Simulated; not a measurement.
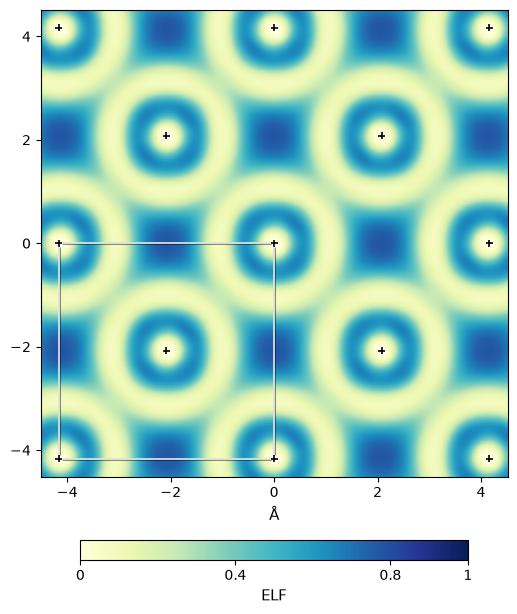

The ELF on a plane through atoms (crosses mark nuclei in the plane).

Theory: DFT, r2SCAN, plane waves (500 eV) with PAW, scalar-relativistic.

Candidates:
A. Ti, a = 4.16 Å, b = 4.16 Å, c = 4.16 Å, α = 90.00°, β = 90.00°, γ = 90.00°. Space group Fm-3m; set up as Ti, fcc; a generated structure, not necessarily the stable one; changed on purpose from its base cell (volume × 1.04); computed pressure about −4 GPa in this cell; the program warned that a starting moment wasn't kept; spin-polarised, but the moments vanished.
B. Pt, a = 2.76 Å, b = 2.76 Å, c = 9.33 Å, α = 90.00°, β = 90.00°, γ = 120.00°. Space group P6₃/mmc; set up as Pt, dhcp; a generated structure, not necessarily the stable one; a base cell at its own volume; the program warned that a starting moment wasn't kept; spin-polarised, but the moments vanished.
C. Ru, a = 4.40 Å, b = 4.40 Å, c = 2.77 Å, α = 90.00°, β = 90.00°, γ = 120.00°. Space group P6/mmm; set up as Ru, omega (AlB2-type); a generated structure, not necessarily the stable one; changed on purpose from its base cell (volume × 1.12); computed pressure about −27 GPa in this cell; the program warned that a starting moment wasn't kept; spin-polarised, but the moments vanished.

Q: Which system is this?

A: Candidate A: Ti on the (100) plane of the conventional cell, which holds Ti. Ti–Ti (2.94 Å): the ELF is about 0.25 at the midpoint (no shared electron pair shows on this line).

Cost: 3 timed runs behind this (r2SCAN equation of state) needed 12 to 74 s of wall time each, on 2 threads of Arm Neoverse V1 or Arm Neoverse V2. Launch command: `dft run input.yaml --threads 2 --pin off --max-ram 6144MiB --backend cpu --events-out ev --progress --plain --runs-dir out`. The hosts were shared, and the program was a development build.
